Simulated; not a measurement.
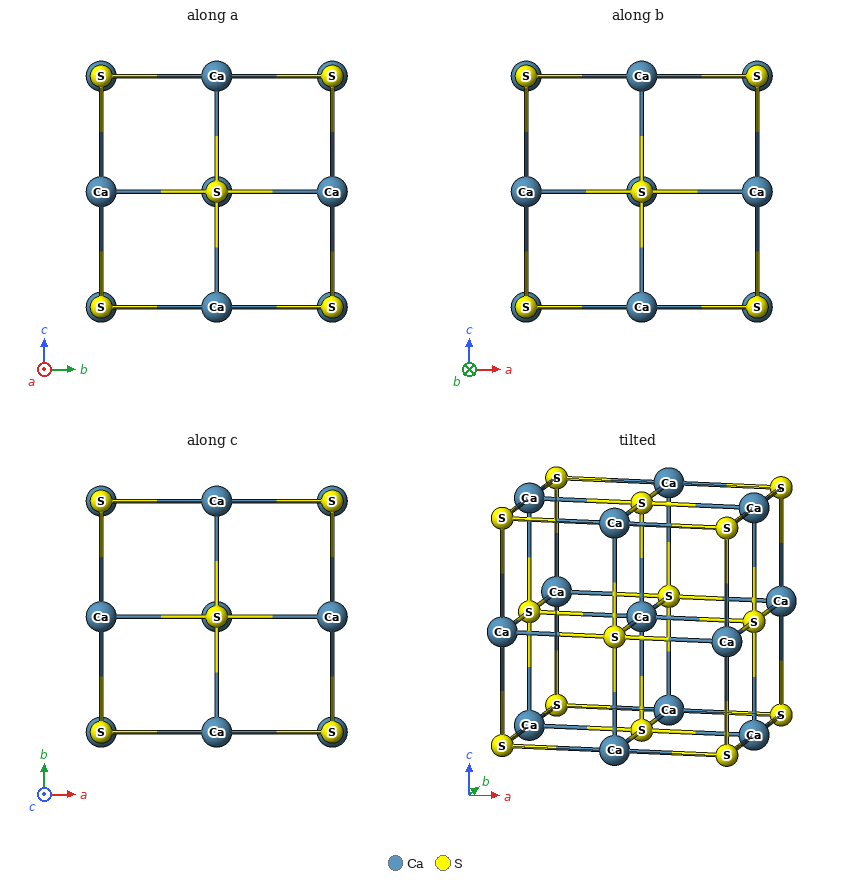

The crystal in a ball-and-stick representation, seen along the a axis, along the b axis, along the c axis and slightly off an axis. The edges of the conventional unit cell are marked.

Lattice parameters: a = 5.606 Å, b = 5.606 Å, c = 5.606 Å, α = 90.00°, β = 90.00°, γ = 90.00°.

**Write the structure as a table of Wyckoff sites.**

Space group Fm-3m (No. 225).
| atom | site | x | y | z |
| --- | --- | --- | --- | --- |
| Ca | 4b | 0.5000 | 0.0000 | 0.0000 |
| S | 4a | 0.0000 | 0.0000 | 0.0000 |

The cell started as a structure type known for this compound. The cell was then strained or its atoms displaced on purpose. The program was used for an electronic-structure calculation on it.

Time and hardware: the PBE single point behind this (2 atoms in its input) needed 0.91 s on 2 threads of Arm Neoverse V1, with a peak memory of 0.29 GiB. The host was shared, so the time is rough. The program was a development build.
